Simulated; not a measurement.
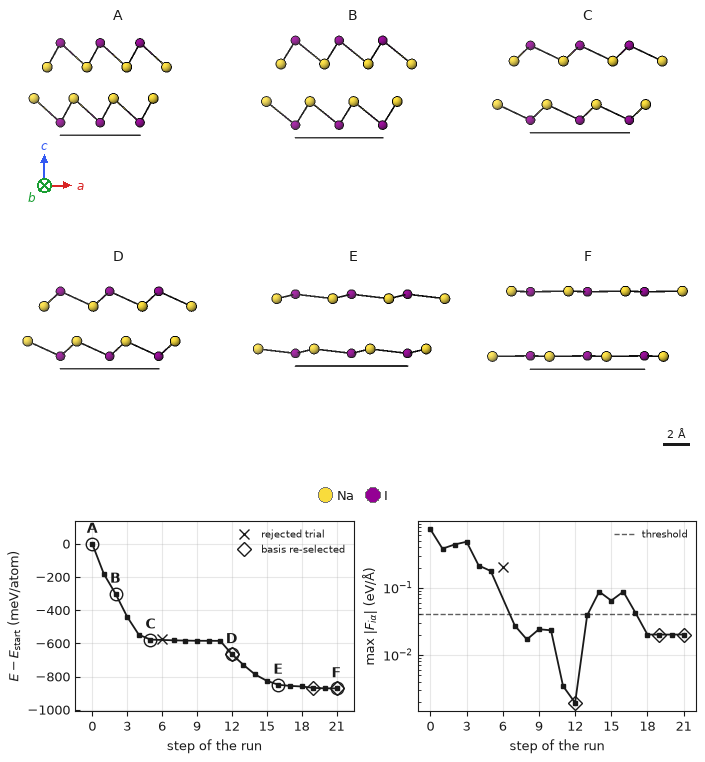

Frames of a relaxation of a free-standing layer of NaI (a generated structure, set up in P-3m1) (coarse preliminary run), marked on the history of the run. A ball-and-stick model of the 2 × 1 repeat of the cell, outlined in the plane, without the vacuum, seen along the b axis.

Level of theory: DFT PBE, scalar-relativistic, plane waves, PAW. (plane-wave cutoff 420 eV; k-point mesh 6 × 6 × 1; occupations gaussian; smearing width 0.1 eV; no spin polarisation; cell and atoms relaxed; force threshold 0.04 eV/Å; at most 70 steps)

**Describe the path.**

Over 17 accepted moves (21 points after the start) the energy falls by 870 meV per atom. Largest force component: 0.74 eV/Å at the start, 0.02 eV/Å at the end. The line search rejected the trial step at point 6 of the run, counted from 0. At 3 points the geometry stayed and the basis and grid were re-selected for the new cell (energy shift of 80.2 meV per atom at most each time). The largest moves relative to the cell and the layer's centre, 1.34 Å, are those of Na atoms. Largest moves by element: Na 1.34 Å, I 0.62 Å. In the plane the drawn cell goes a 7.244 → 10.386 Å (+43.4 %), b 3.622 → 5.193 Å (+43.4 %). Among the contacts that change: Na–Na 3.235 → 5.961 Å, I–Na 2.831 → 2.999 Å. Among the angles between lasting bonds that change: I–Na–I 79.5° → 120.0°, Na–I–Na 79.5° → 120.0°. The program noted that it reset the height of the cell. The run took 83 s on 1 thread of AMD EPYC 9R45 96-Core Processor (Zen 5), with other jobs on the host, peak memory 0.89 GiB. Energy changes below include the shifts from bases selected anew. From step 0 to 2: Na atoms move most (0.25 Å), energy −301 meV per atom. From step 2 to 5: I atoms move most (0.39 Å), energy −276 meV per atom. From step 5 to 12: I atoms move most (0.39 Å), energy −87.8 meV per atom. From step 12 to 16: Na atoms move most (0.61 Å), energy −184 meV per atom. From step 16 to 21: Na atoms move most (0.59 Å), energy −21.6 meV per atom.

```
step  E − E(0), meV/atom  largest force component, eV/Å                      note
   0                0.00                         0.7387                          
   1             -181.77                         0.3813                          
   2             -300.52                         0.4402                          
   3             -439.09                         0.4840                          
   4             -547.16                         0.2141                          
   5             -576.68                         0.1775                          
   6             -574.29                         0.2016                  rejected
   7             -581.15                         0.0272                          
   8             -582.70                         0.0169                          
   9             -583.85                         0.0240                          
  10             -584.05                         0.0232                          
  11             -584.32                         0.0034                          
  12             -664.53                         0.0019  same geometry, new basis
  13             -729.32                         0.0387                          
  14             -786.96                         0.0874                          
  15             -824.76                         0.0642                          
  16             -848.86                         0.0874                          
  17             -855.72                         0.0425                          
  18             -859.19                         0.0200                          
  19             -867.70                         0.0200  same geometry, new basis
  20             -870.44                         0.0200                          
  21             -870.47                         0.0200  same geometry, new basis
```
